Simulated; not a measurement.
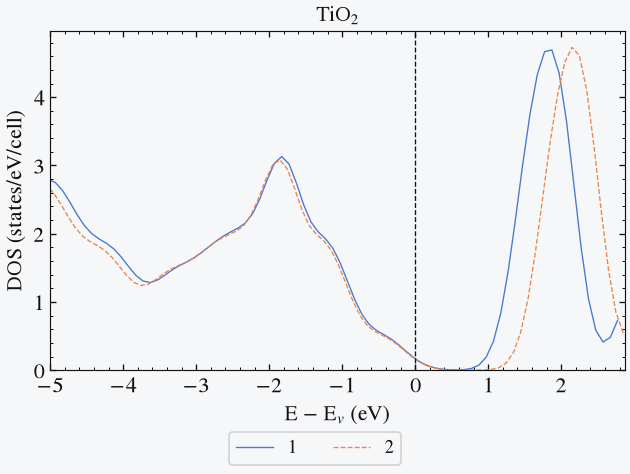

Total densities of states of TiO2 (fluorite type before straining), space group R-3m (No. 166), 3 atoms in the primitive cell, relaxed with r2SCAN, then under +1.03 % shear 111 strain (a = 3.390 Å, c = 8.388 Å (hexagonal axes)), by two methods on the same cell. The DOS curves are built from the levels of the k mesh with Gaussians 0.55 eV wide, which also blur the band edges; ripples of that width can come from the mesh. Each is counted from its own valence-band top.

> Which curve is which? The methods: r2SCAN, PBE.

1 is PBE; 2 is r2SCAN. PBE gives a gap of 1.14 eV and r2SCAN gives a gap of 1.50 eV.

Settings. PBE: built-in PAW set, no spin polarisation, no spin-orbit coupling, 10×10×10 k mesh, 420 eV cutoff, Fermi-Dirac smearing of 0.02 eV. r2SCAN: built-in PAW set, no spin polarisation, no spin-orbit coupling, 10×10×10 k mesh, 500 eV cutoff, fixed occupations.

Gaps are the smallest over all k points computed. LDA, GGA and most meta-GGA functionals understate gaps. The cell was built by a generator and needn't be a form met in nature. r2SCAN: the PAW data sets were made with another functional.

Wall times with 3 atoms in the input: PBE single point, 1.2 s; r2SCAN single point, 2.9 s. They ran on 4 threads (processor not recorded). Each time covers all that its run computed. The program was a development build.
